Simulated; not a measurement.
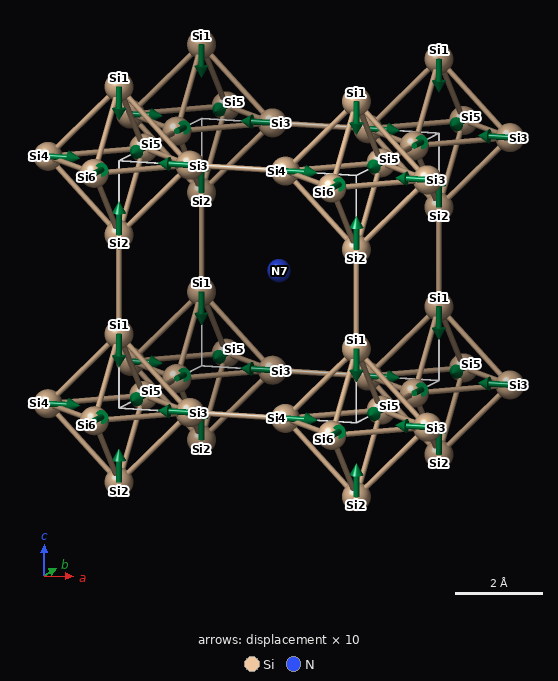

A relaxation of a crystal of Si6N (a generated structure, set up in Pm-3m). The starting structure is drawn; green arrows show the displacements (the part carried along by the change of the cell is left out), 10 times their true length.

Style: ball-and-stick. Shown: the cell of the calculation, slightly off an axis.

Level of theory: DFT PBE, scalar-relativistic, plane waves, PAW. Settings: plane-wave cutoff 420 eV; k-point mesh 6 × 6 × 6; occupations gaussian; smearing width 0.1 eV; collinear spin; cell and atoms relaxed; force threshold 0.01 eV/Å; at most 80 steps.

Question: Describe the change and its energy.

Answer: The largest moves relative to the cell, 0.080 Å, are those of Si1, Si2, Si3, Si4, Si5 and Si6. Si2 goes along +c. N stays in place. The drawn cell changes as follows: a = b = c 5.838 → 6.086 Å (+4.2 %); the volume changes by +13.3 %. Among the contacts that change: Si1–Si2 2.346 → 2.605 Å, Si1–Si3 2.469 → 2.461 Å. The space group stays Pm-3m (No. 221). After 5 accepted moves (7 points after the start) the energy has fallen by 46.4 meV per atom. The largest force component goes from 0.54 to 0.0002 eV/Å. Pressure: 2.39 GPa at the start and 0.01 GPa at the end. The SCF was repeated twice at an unchanged geometry on a basis and grid sized afresh for the cell, which shifted the energy by 2.3 meV per atom at most. The run took 4.9 min on 1 thread of Intel(R) Xeon(R) Processor @ 2.50GHz (Skylake/Cascade Lake), on a shared host, peak memory 0.59 GiB.

Limits of the set-up: without a dispersion correction the spacing of layers or molecules that only dispersion holds together is unreliable.
